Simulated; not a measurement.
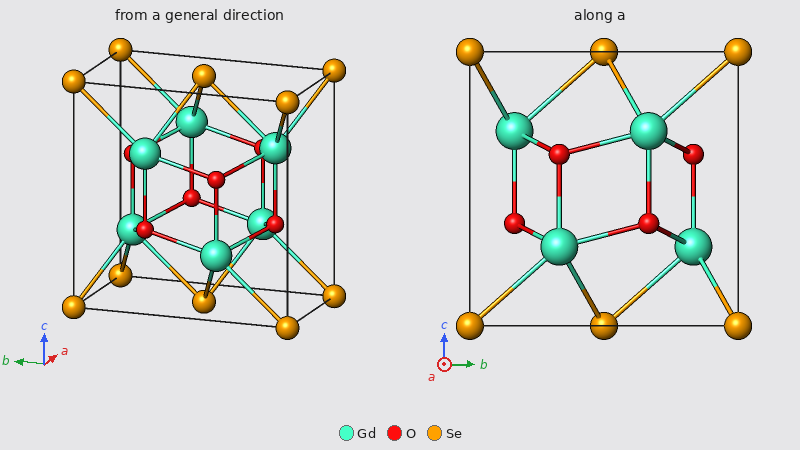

Ball-and-stick drawing of the structure, looking from a general direction and along the a axis. Atoms at the boundary of the unit cell (the box) are drawn once for each face, edge or corner they touch.

Cell constants: a = 3.88 Å, b = 6.72 Å, c = 6.86 Å, α = 90.00°, β = 90.00°, γ = 90.00°.

**What is the chemical formula?**

Gd2SeO2. The cell holds 4 Gd, 2 Se, 4 O, counting shared atoms by their share.

**Describe the connectivity.**

The bonds build a three-dimensional framework.

Source of the structure: a structure type known for this compound. It was relaxed at fixed volume with the program, DFT PBE, scalar-relativistic, plane waves, PAW.

Time and hardware: the PBE fixed-volume relaxation behind this took 2.3 min of wall time on 4 threads of Arm Neoverse V1. Shared host; development build.
